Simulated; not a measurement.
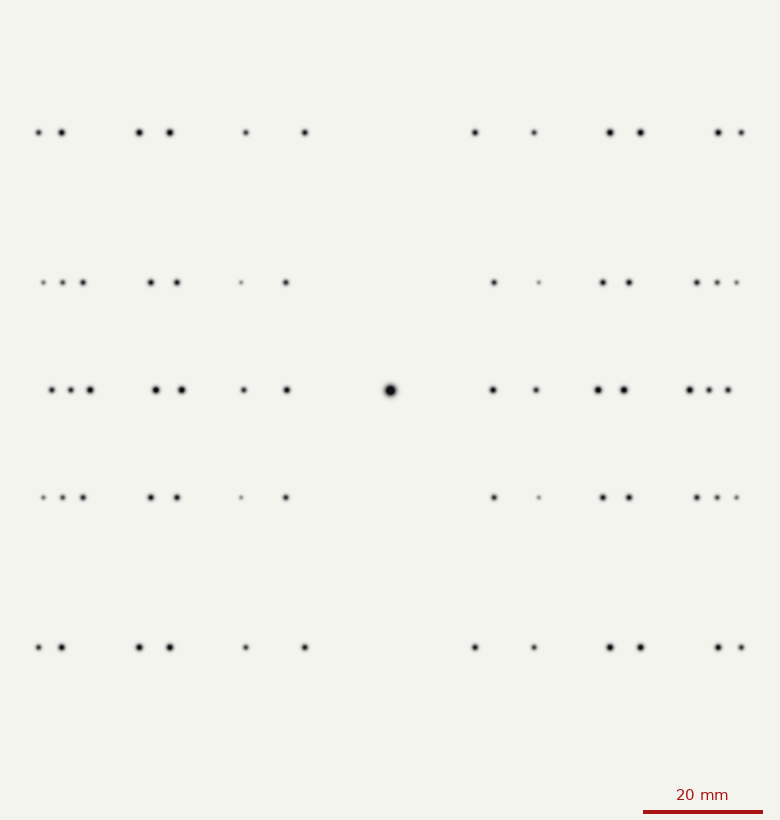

Simulated X-ray rotation photograph: Cu Kα radiation (λ = 1.5418 Å), cylindrical film of radius 57.3 mm unrolled, rotation axis vertical and normal to the beam, kinematic intensities without Lorentz or polarisation factors, the film spanning ±63° about the beam; spots down to d = 1.41 Å.

### What lattice repeat along the rotation axis do the layer lines give?

The first layer line lies 18.2 mm from the equator, so tan ν = 0.317, sin ν = 0.302 and the period is λ/sin ν = 5.10 Å. Further lines follow at 43.5 mm.

The crystal is Ca₃BiN, space group Pm-3m (No. 221), a = 5.099 Å. Structure: the end point of a relaxation (final pressure about 20 GPa) with DFT, PAW plane waves, pbesol; the starting structure was generated, so it need not be a known form of this composition.

### About which axis was it rotated?

About [001] (or an equivalent direction), whose length in the conventional cell is 5.099 Å.

Cost: the run behind this (5 atoms in its input) needed 33 s (wall time) on 2 threads (processor not recorded). The command was `dft run input.yaml --threads 2 --pin off --max-ram 2560MiB --backend cpu --events-out ev --progress --plain --runs-dir out`. The program was a development build.
